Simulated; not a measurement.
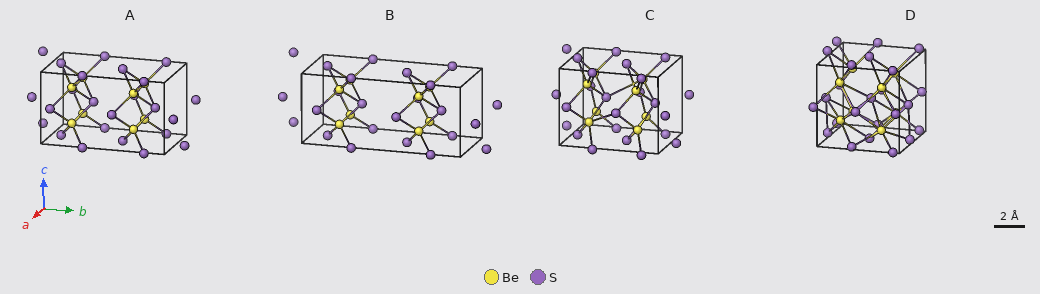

4 geometries from one relaxation of crystalline BeS (built on the CsCl-221 type type), in shuffled order. The picture is a ball-and-stick view of the cell of the calculation (origin shifted), seen slightly off an axis.

Case: shaken.

These are results of DFT, PBEsol, plane waves, PAW, not measurements. Settings: plane-wave cutoff 420 eV; k-point mesh 4 × 4 × 4; occupations fermi dirac; smearing width 0.05 eV; no spin polarisation; cell and atoms relaxed; force threshold 0.01 eV/Å; at most 120 steps.

> Put them in the order of the run, from the start to the converged end.

D, C, A, B. They are steps 0, 7, 13, 31, at +1257 meV per atom, +284 meV per atom, +98.6 meV per atom relative to the last. After 27 accepted moves (31 points after the start) the energy has fallen by 1257 meV per atom. The largest force component goes from 2.7 to 0.00092 eV/Å. Pressure: 4.96 GPa at the start and 0.01 GPa at the end. The line search rejected the trial step at point 27 of the run, counted from 0. The SCF was repeated 3 times at an unchanged geometry on a basis and grid sized afresh for the cell, which shifted the energy by 52.0 meV per atom at most. An S atom moves most relative to the cell: 2.12 Å along −b. By element the largest moves are S 2.12 Å, Be 0.27 Å. Cell: a 5.807 → 4.882 Å (−15.9 %), b 5.801 → 11.233 Å (+93.6 %), c 5.743 → 4.882 Å (−15.0 %), α 90.1° → 90.0°, β 89.6° → 90.0°, γ 90.9° → 90.0°. Volume +38.4 %. Some distances before and after: S–S 2.573 → 5.616 Å, S–S 2.810 → 5.617 Å, S–S 2.854 → 5.617 Å, S–S 2.900 → 5.616 Å. New bonds form: Be–S (2.81 → 2.11 Å), Be–S (2.83 → 2.11 Å). Bonds break: Be–S (2.13 → 4.72 Å), Be–S (2.27 → 4.72 Å), Be–S (2.29 → 4.72 Å), Be–S (2.33 → 4.72 Å). Bond angles that change, for instance: Be–S–Be 85.4° → 70.6°, S–Be–S 95.0° → 109.4°, S–Be–S 121.8° → 109.4°. The space group (tolerance 0.01 Å) goes from P1 (No. 1) to P4/nmm (No. 129). Cost: 7.6 min on 1 × NVIDIA H100 80GB HBM3 with 2 threads of AMD EPYC 7R13 Processor (Zen 3) (shared host), peak memory 1.4 GiB.
